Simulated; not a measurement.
Structure (in its standard cell), the geometry relaxed with DFT PBE, scalar-relativistic, plane waves, PAW; the starting structure was generated, so it need not be a known form of this composition:

```cif
data_structure
_symmetry_space_group_name_H-M 'Fm-3m'
_symmetry_Int_Tables_number 225
_cell_length_a 4.5267
_cell_length_b 4.5267
_cell_length_c 4.5267
_cell_angle_alpha 90.000
_cell_angle_beta 90.000
_cell_angle_gamma 90.000
_cell_volume 92.76
loop_
_atom_site_label
_atom_site_type_symbol
_atom_site_symmetry_multiplicity
_atom_site_Wyckoff_symbol
_atom_site_fract_x
_atom_site_fract_y
_atom_site_fract_z
_atom_site_occupancy
Zr1 Zr 4 a 0.00000 0.00000 0.00000 1
```

Predict the [110] zone-axis pattern (80 kV, kinematic, B = 1 Å²).

Answer. The spots form a centred rectangular net with both shortest vectors at d = 2.61 Å, 70.5° apart. They are -1 1 -1 and -1 1 1. The pattern has symmetry 2mm. The lattice centring (F) removes all reflections that break h + k = 2n, h + l = 2n.

Strongest reflections with d > 0.80 Å, one of each family (|F|² from tabulated Gaussian fits of the electron scattering factors, times a small damping for the curvature of the Ewald sphere):

| hkl | d (Å) | I (strongest = 100) |
| --- | --- | --- |
| 1 -1 1 | 2.614 | 100 |
| 0 0 2 | 2.263 | 74 |
| 2 -2 0 | 1.600 | 33 |
| 1 -1 3 | 1.365 | 21 |
| 2 -2 2 | 1.307 | 18 |
| 0 0 4 | 1.132 | 11 |

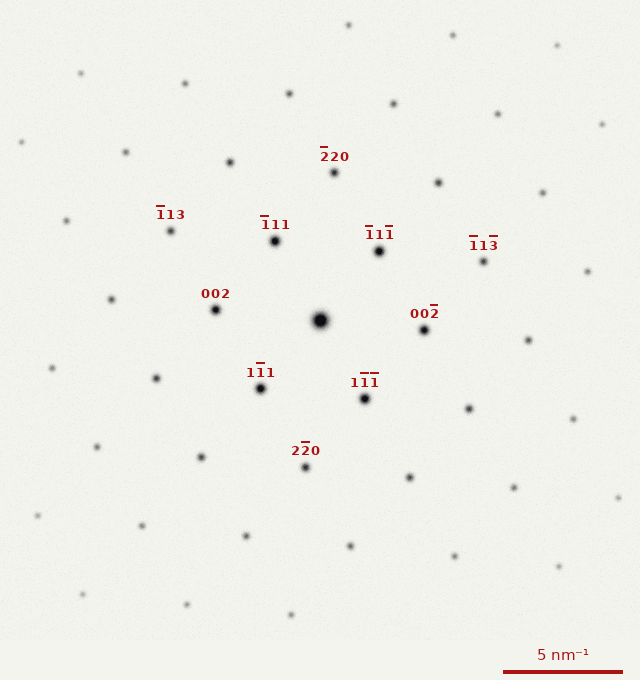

Calculated pattern, seen from the source side with [110] pointing towards the source.

Run time: the PBE cell relaxation behind this took 2.3 min (wall time) on one thread (processor not recorded). The program was a development build.
